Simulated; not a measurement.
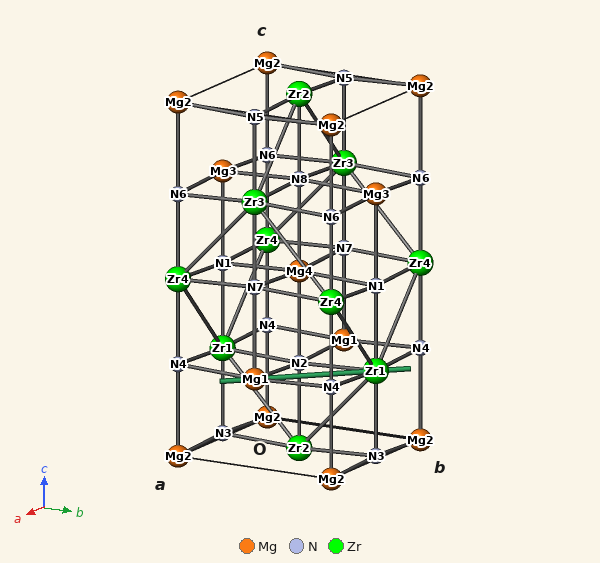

The coloured rod is the axis of a symmetry operation of the crystal. Crystal: MgZrN2, the end point of a relaxation with DFT, r2SCAN, plane waves, PAW; the starting structure was generated, so it need not be a known form of this composition. All values are computed from the atomic coordinates in the standard setting (tolerance 0.002 Å).

a = 4.457 Å, b = 4.457 Å, c = 9.210 Å, α = 90.00°, β = 90.00°, γ = 90.00°.

```csv
atom,x,y,z
Mg1,0.0000,0.5000,0.2500
N1,0.5000,0.0000,0.4902
Mg2,0.0000,0.0000,0.0000
N2,0.5000,0.5000,0.2402
Zr1,0.5000,0.0000,0.2500
N3,0.5000,0.0000,0.0098
Zr2,0.5000,0.5000,0.0000
N4,0.0000,0.0000,0.2598
Mg3,0.5000,0.0000,0.7500
N5,0.0000,0.5000,0.9902
Mg4,0.5000,0.5000,0.5000
N6,0.0000,0.0000,0.7402
Zr3,0.0000,0.5000,0.7500
N7,0.0000,0.5000,0.5098
Zr4,0.0000,0.0000,0.5000
N8,0.5000,0.5000,0.7598
```

Take the operation x, y, z → −y+3/2, −x+3/2, −z+1/2.

Question: What kind of operation is it, and where does it lie?

Answer: It is a 2-fold rotation, about the line along [−1 1 0] through (3/4, 3/4, 1/4).

Question: Onto which atom does it carry each atom (up to whole multiples of a, b and c)?

Answer: Mg1 → Mg1, N1 → N3, Mg2 → Mg4, N2 → N4, Zr1 → Zr1, N3 → N1, Zr2 → Zr4, N4 → N2, Mg3 → Mg3, N5 → N7, Mg4 → Mg2, N6 → N8, Zr3 → Zr3, N7 → N5, Zr4 → Zr2, N8 → N6.
